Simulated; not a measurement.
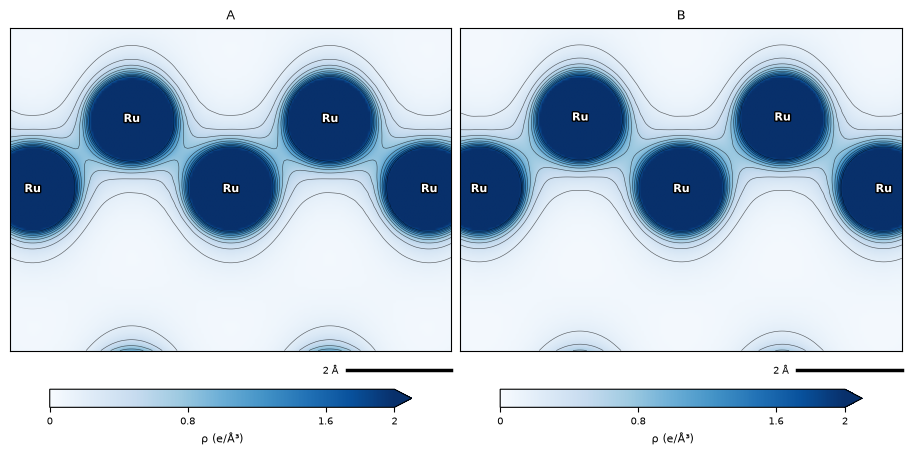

Ru. The valence electron density of two cells that differ in size, on the (101̄) plane of each (indices in the axes of the calculation cell), at one length scale and on one colour scale; one has 19.1 and the other 20.3 Å³ an atom.

Method: DFT, PBE, PAW with the program's default frozen-core files, scalar-relativistic.

The density is the valence pseudo-density of a PAW calculation; it isn't the true density close to the nuclei.

Which panel shows the smaller cell, and what does the compression change?

Answer. Panel A is the smaller cell, by 6 % in volume. From the larger cell to the smaller, the shortest Ru–Ru contact goes from 2.36 to 2.31 Å, and the density at its midpoint from 0.76 to 0.83 e/Å³; the pressure goes from 0.0 to 12 GPa.

Time and hardware: of two timed runs behind this (inputs of 2 atoms), the shorter took 1.9 s of wall time and the longer 17 s, on one thread of Intel Xeon 6975P-C (Granite Rapids). The hosts were shared, and the program was a development build.
